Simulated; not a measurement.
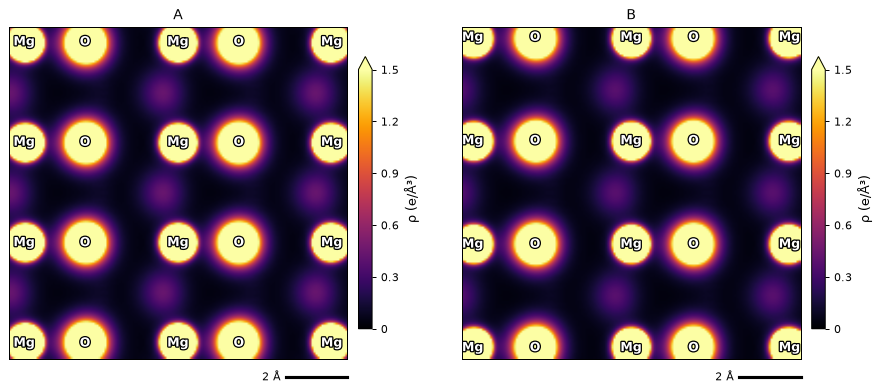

MgO. The valence electron density of two cells that differ in size, on the (11̄0) plane of each (indices in the axes of the calculation cell), at one length scale and on one colour scale: B has 12.5 Å³ an atom and A 11.4.

Space group P6₃mc; started from the wurtzite prototype, which need not be the ambient phase.

Theory: DFT, HSE06, plane waves, PAW.

The larger cell:

```xyz
4
Lattice="3.3540 0.0000 0.0000 -1.6770 2.9046 0.0000 0.0000 0.0000 5.1351" Properties=species:S:1:pos:R:3 pbc="T T T"
Mg    0.0000    1.9364    5.0882
Mg    1.6770    0.9682    2.5207
O     0.0000    1.9364    1.9725
O     1.6770    0.9682    4.5400
```

The smaller cell: a = 3.255 Å, b = 3.255 Å, c = 4.984 Å, α = 90.00°, β = 90.00°, γ = 120.00°.

> What changes from the larger cell to the smaller?

From the larger cell to the smaller, one Mg–O contact goes from 2.02 to 1.97 Å, and the density at its midpoint from 0.41 to 0.47 e/Å³; the pressure goes from −7 to 4.1 GPa; the Kohn–Sham gap goes from 4.8 eV to 5.3 eV.

Run times: of two timed runs behind this (HSE06 single point; inputs of 4 atoms), the shorter took 9.5 s of wall time and the longer 11 s, on one NVIDIA H100 GPU, with 2 threads of AMD EPYC 7R13 (Zen 3). The hosts were shared, and the program was a development build.
